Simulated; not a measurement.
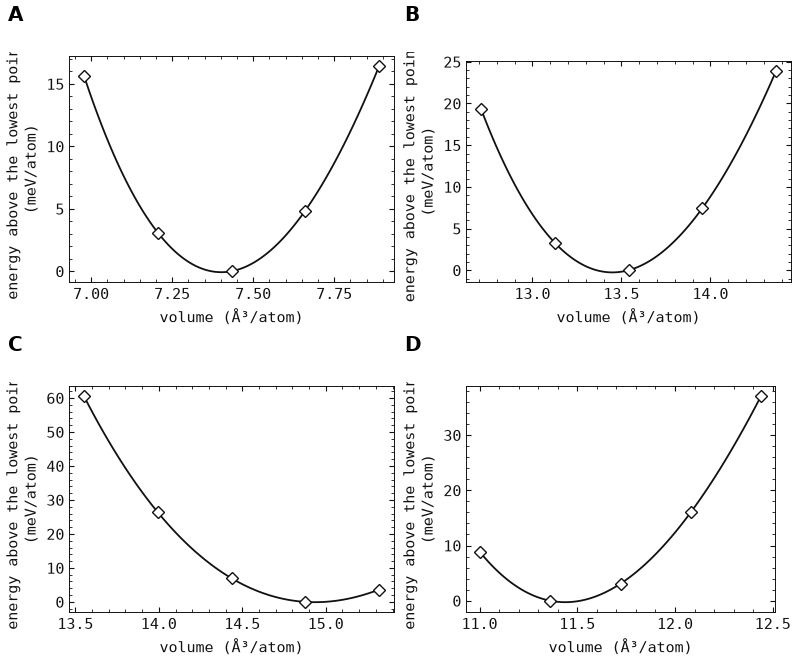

Each panel shows the energy above the lowest point against volume for one of these solids: CO₂, Fm-3m (No. 225); Cu, Fm-3m (No. 225); IO₂, Fm-3m (No. 225); NdO, Fm-3m (No. 225).

Computed with a development build: equation of state of a cubic crystal from periodic Kohn-Sham density functional theory without spin, third-order Birch-Murnaghan fit to the free energies; pressure of the converged LAPW basis. Level: r2SCAN.

Q: Match the panels to the solids.

A: A is CO₂ (energy above the lowest point from 0.0 meV/atom to 16.4 meV/atom, V0 7.402 Å³/atom, B0 186 GPa); B is IO₂ (energy above the lowest point from 0.0 meV/atom to 23.9 meV/atom, V0 13.45 Å³/atom, B0 139 GPa); C is NdO (energy above the lowest point from 0.0 meV/atom to 60.5 meV/atom, V0 14.94 Å³/atom, B0 126 GPa); D is Cu (energy above the lowest point from 0.0 meV/atom to 37.0 meV/atom, V0 11.44 Å³/atom, B0 162 GPa).

For CO₂, limits of the calculation: cubic model structure, not the ambient form.

For Cu, limits of the calculation: modest k-mesh, values are not fully converged in k.

For IO₂, limits of the calculation: cubic model structure, not the ambient form.

For NdO, limits of the calculation: open f shell treated without spin; open f shell, state may not be the lowest.
